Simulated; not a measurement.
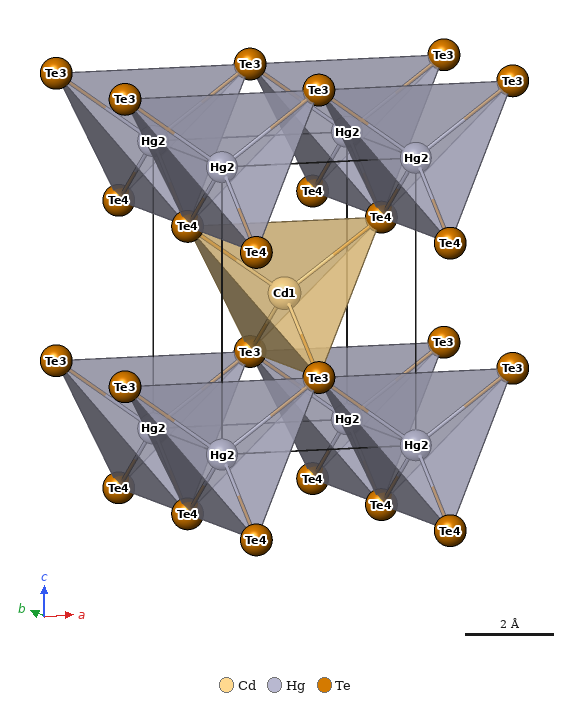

Figure 1. The structure (polyhedral view of the cell of the calculation, seen slightly off an axis; polyhedra are completed across the faces of the cell; atoms are numbered from 1 in the order of the input). An atom can appear more than once, as a periodic image.

# Two runs on CdHgTe2

System: CdHgTe2 (4 atoms in the cell).
Method of run 1: DFT, PBE, plane waves, PAW, no spin polarisation.

The structure was made by a generator, so it may or may not be a known phase. Text and figures count atoms from 1; the logs count them from 0 in places.

**Input, run 1**
```yaml
crystal:
  lattice:
    - [4.694991217, 0.0, 0.0]
    - [0.0, 4.694991217, 0.0]
    - [0.0, 0.0, 6.6215810509]
  atoms:
    - { symbol: Cd, position: [0.5, 0.5, 0.5] }
    - { symbol: Hg, position: [0.0, 0.0, 0.0] }
    - { symbol: Te, position: [0.5, 0.0, 0.2516469631] }
    - { symbol: Te, position: [0.0, 0.5, 0.7483530369] }
basis:
  ecutwfc: 420
kpoints:
  mp_grid: { grid: [10, 10, 8] }
hamiltonian:
  xc: pbe
scf:
  occupations: { method: gaussian, width: 0.1 }
  mixing: { algorithm: msr1, beta: 0.9, ndim: 16 }
output:
  forces: true
  eigenvalues: true
  stress: true
```

Command:
```bash
dft run input.yaml --threads 1 --pin off --max-ram 2560MiB --backend cpu --events-out ev --progress --plain --runs-dir out
```

Hardware: 1 thread of Intel Xeon (Granite Rapids), 32 GiB of memory available, shared host.

**Output, shortened to warnings, some set-up lines, iterations and results (run 1)**
```
Basis set: ecut = 420 eV, 2855 PW (Γ), exchange–correlation on 64×64×90 points (8 copies of the dense FFT grid, shifted against one another)
Symmetry: 8 space group operations
k-points: 105 of 800 (time reversal used)
Initial density: superposition of atomic densities (neutral atoms: chi_scale 0, normalization atom), corrected by the library's trained network
[...]
SCF iter   1: F=—  HF=-36029.072887 eV  |F-HF|=—  |Δ(HF+E_count)|=         —  Δρ=1.14e-3  dr2=4.25e-3  ethr=1.77e-3  ⟨swp⟩=8.2  Hψ=19160  notcnv=0  defer=14
SCF iter   2: F=—  HF=-36029.073093 eV  |F-HF|=—  |Δ(HF+E_count)|=   2.06e-4  Δρ=5.64e-4  dr2=5.45e-4  ethr=5.90e-6  ⟨swp⟩=3.1  Hψ=10098  notcnv=0  defer=28
SCF iter   3: F=—  HF=-36029.073188 eV  |F-HF|=—  |Δ(HF+E_count)|=   9.49e-5  Δρ=3.10e-4  dr2=1.12e-4  ethr=7.56e-7  ⟨swp⟩=2.0  Hψ=7907  notcnv=0  defer=10
SCF iter   4: F=—  HF=-36029.073209 eV  |F-HF|=—  |Δ(HF+E_count)|=   2.15e-5  Δρ=7.20e-5  dr2=1.21e-5  ethr=1.56e-7  ⟨swp⟩=2.1  Hψ=7921  notcnv=0  defer=10
SCF iter   5: F=—  HF=-36029.073171 eV  |F-HF|=—  |Δ(HF+E_count)|=   3.80e-5  Δρ=3.44e-5  dr2=2.66e-6  ethr=1.68e-8  ⟨swp⟩=2.0  Hψ=7907  notcnv=0  defer=10
SCF iter   6: F=—  HF=-36029.073176 eV  |F-HF|=—  |Δ(HF+E_count)|=   4.86e-6  Δρ=1.69e-5  dr2=4.19e-7  ethr=3.69e-9  ⟨swp⟩=2.0  Hψ=7907  notcnv=0  defer=10
SCF iter   7: F=-36029.073176 eV  HF=-36029.073176 eV  |F-HF|=3.06e-8  |Δ(HF+E_count)|=   1.10e-7  Δρ=2.95e-6  dr2=1.18e-8  ethr=1.39e-10  ⟨swp⟩=9.5  Hψ=19531  notcnv=0
SCF 1 converged in 7 iterations: F = -36029.073176 eV  dr2 = 1.18e-8
SCF converged after 7 iterations
Free energy (F): -36029.073176 eV
Harris-Foulkes:  -36029.073176 eV  (|F-HF|=3.06e-8)
Internal energy: -36029.072842 eV  (E = F + TS)
E sigma→0 (E₀):  -36029.073009 eV
Entropy (-TS):   -0.000335 eV (-0.084 meV/atom)
Fermi energy:    7.089320 eV
--- Per-component energies (eV) ---
  E_band       = -1621.666673
  E_kinetic    = 1467.295260
  E_local      = -10541.856615  (includes V_loc(G=0)·N_el)
  E_nonlocal   = -514.413565
  E_hartree    = 5199.678918
  E_xc         = -644.308479
  E_vxc        = -690.236590  (∫ρ·V_xc dr)
  E_paw        = -23352.737424  (= ΣΔE_a)
  E_vpaw       = -1741.812830  (= ΣTr[D̂ρ^β])
  E_aug_tail   = 0.000572  (compensation charges beyond the density's cutoff)
  E_ewald      = -7642.731508
  E_smearing   = -0.000335  (= −TS)
  E_closure    = -0.000000  (closes the sum)
  Σ components = -36029.073176   (vs F -36029.073176, Δ=0.00e0)
--- Forces (eV/Å), atoms counted from 1 ---
  atom   1  Cd     0.00000000    -0.00000000    -0.00000000
  atom   2  Hg     0.00000000    -0.00000000    -0.00000000
  atom   3  Te    -0.00000000     0.00000000    -0.00205505
  atom   4  Te    -0.00000000     0.00000000     0.00205505
  max |Σ_I F_I| component: 1.24e-16 eV/Å
--- Stress (GPa, compression-positive) ---
        0.018305       0.000000       0.000000
        0.000000       0.018305      -0.000000
        0.000000      -0.000000       0.034793
  P = ⅓ Tr σ = 0.0238 GPa (0.238 kbar)
```

For run 2 the input was changed thus:
```diff
-    - [4.694991217, 0.0, 0.0]
-    - [0.0, 4.694991217, 0.0]
-    - [0.0, 0.0, 6.6215810509]
+    - [4.6475638207, 0.0, 0.0]
+    - [0.0, 4.6475638207, 0.0]
+    - [0.0, 0.0, 6.5546918206]
-  mixing: { algorithm: msr1, beta: 0.9, ndim: 16 }
+  convergence: { dr2_threshold: 0.0001 }
```

Predict how the results change.

With the same functional and potentials, run 2 lies 3.9 meV per atom higher. The pressure goes from 0.02 to 1.16 GPa. The volume per atom goes from 36.49 to 35.40 Å³. The cell is scaled evenly with the atoms at fixed fractional positions, so −ΔP/Δ ln V estimates the bulk modulus midway between the two volumes: about 37 GPa. The SCF takes 6 iterations against 7. The plane waves at Γ go from 2855 to 2773.

**Output, shortened to warnings, some set-up lines, iterations and results (run 2)**
```
Warning: scf.convergence.dr2_threshold = 1e-4 eV is looser than this run's default, which is 1e-7 eV or tighter. The error in the forces grows as the threshold's square root, so leave the key out unless less accurate forces are enough
Warning: output.stress: scf.convergence.dr2_threshold = 1e-4 eV is looser than the 4e-10 eV advised for a printed stress (1e-10 eV for each atom of the cell: 4). What an SCF threshold leaves in a stress goes as its square root, and in the free energy as the threshold itself, and one threshold admits the most on a small cell: of the crystals measured, under no hybrid functional and no lock of the …
Basis set: ecut = 420 eV, 2773 PW (Γ), exchange–correlation on 64×64×90 points (8 copies of the dense FFT grid, shifted against one another)
Symmetry: 8 space group operations
k-points: 105 of 800 (time reversal used)
Initial density: superposition of atomic densities (neutral atoms: chi_scale 0, normalization atom), corrected by the library's trained network
[...]
SCF iter   1: F=—  HF=-36029.057159 eV  |F-HF|=—  |Δ(HF+E_count)|=         —  Δρ=1.16e-3  dr2=4.08e-3  ethr=1.77e-3  ⟨swp⟩=8.2  Hψ=19235  notcnv=0  defer=16
SCF iter   2: F=—  HF=-36029.057355 eV  |F-HF|=—  |Δ(HF+E_count)|=   1.96e-4  Δρ=7.59e-4  dr2=1.77e-3  ethr=5.66e-6  ⟨swp⟩=2.5  Hψ=8066  notcnv=0  defer=21
SCF iter   3: F=—  HF=-36029.057389 eV  |F-HF|=—  |Δ(HF+E_count)|=   3.40e-5  Δρ=3.84e-4  dr2=1.77e-4  ethr=2.46e-6  ⟨swp⟩=2.0  Hψ=6224  notcnv=0  defer=5
SCF iter   4: F=-36029.057401 eV  HF=-36029.057377 eV  |F-HF|=2.39e-5  |Δ(HF+E_count)|=   1.19e-5  Δρ=1.38e-4  dr2=4.04e-5  ethr=2.46e-7  ⟨swp⟩=2.0  Hψ=7710  notcnv=0  defer=5
SCF iter   5: F=-36029.057412 eV  HF=-36029.057405 eV  |F-HF|=7.54e-6  |Δ(HF+E_count)|=   2.74e-5  Δρ=5.98e-5  dr2=7.09e-6  ethr=5.62e-8  ⟨swp⟩=2.5  Hψ=6632  notcnv=0  defer=5
SCF iter   6: F=-36029.057415 eV  HF=-36029.057414 eV  |F-HF|=3.58e-7  |Δ(HF+E_count)|=   9.74e-6  Δρ=1.94e-5  dr2=6.29e-7  ethr=9.84e-9  ⟨swp⟩=6.5  Hψ=20234  notcnv=0
SCF 1 converged in 6 iterations: F = -36029.057415 eV  dr2 = 6.29e-7
SCF converged after 6 iterations
Free energy (F): -36029.057415 eV
Harris-Foulkes:  -36029.057414 eV  (|F-HF|=3.58e-7)
Internal energy: -36029.057088 eV  (E = F + TS)
E sigma→0 (E₀):  -36029.057251 eV
Entropy (-TS):   -0.000327 eV (-0.082 meV/atom)
Fermi energy:    7.518847 eV
--- Per-component energies (eV) ---
  E_band       = -1597.103421
  E_kinetic    = 1468.486085
  E_local      = -10411.019125  (includes V_loc(G=0)·N_el)
  E_nonlocal   = -514.522411
  E_hartree    = 5146.336194
  E_xc         = -645.004104
  E_vxc        = -691.203855  (∫ρ·V_xc dr)
  E_paw        = -23352.610300  (= ΣΔE_a)
  E_vpaw       = -1741.531977  (= ΣTr[D̂ρ^β])
  E_aug_tail   = 0.000524  (compensation charges beyond the density's cutoff)
  E_ewald      = -7720.723951
  E_smearing   = -0.000327  (= −TS)
  E_closure    = -0.000000  (closes the sum)
  Σ components = -36029.057415   (vs F -36029.057415, Δ=0.00e0)
--- Forces (eV/Å), atoms counted from 1 ---
  atom   1  Cd     0.00000000     0.00000000     0.00000000
  atom   2  Hg     0.00000000     0.00000000     0.00000000
  atom   3  Te    -0.00000000     0.00000000    -0.00019934
  atom   4  Te    -0.00000000     0.00000000     0.00019934
  max |Σ_I F_I| component: 2.34e-17 eV/Å
--- Stress (GPa, compression-positive) ---
        1.158564       0.000000      -0.000000
        0.000000       1.158564       0.000000
       -0.000000       0.000000       1.170723
  P = ⅓ Tr σ = 1.1626 GPa (11.626 kbar)
```

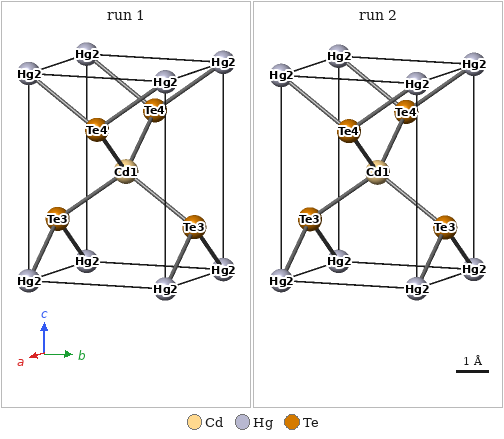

Figure 2. The two input geometries at one scale (ball-and-stick view of the cell of the calculation, seen slightly off an axis). The atoms keep their places relative to the cell (all moves are under 0.005 Å). The drawn cell changes as follows: a = b 4.695 → 4.648 Å (−1.0 %), c 6.622 → 6.555 Å (−1.0 %); the volume changes by −3.0 %. Among the contacts that change: Hg2–Te3 2.879 → 2.850 Å, Cd1–Te3 2.866 → 2.837 Å.

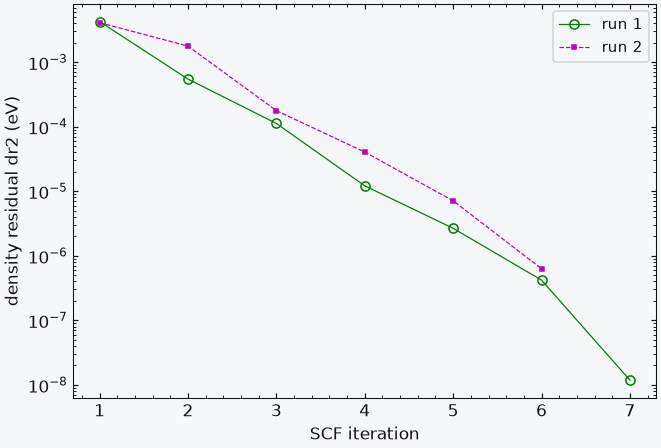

Figure 3. Convergence of the two runs: density residual dr2 against the SCF iteration. Run 1 takes 7 iterations in all, and run 2 takes 6.

**The two runs side by side**

```tsv
quantity	run 1	run 2
outcome	converged	converged
free energy per atom (eV)	−9007.2683	−9007.2644
gap on the mesh (eV)	0.00	0.00
pressure (GPa)	0.02	1.16
volume per atom (Å³)	36.49	35.40
largest force (eV/Å)	0.002	0.000
SCF iterations	7	6
irreducible k-points	105	105
plane waves at Γ	2855	2773
wall time (shared host)	26 s	25 s
```

For both runs: Spin–orbit coupling is left out, which matters for Hg. For run 2: These settings are looser than, or depart from, a standard set-up, so the numbers are not reference values for this system. Warnings: the SCF threshold is loose for the printed forces; the SCF threshold is looser than advised for the printed stress.
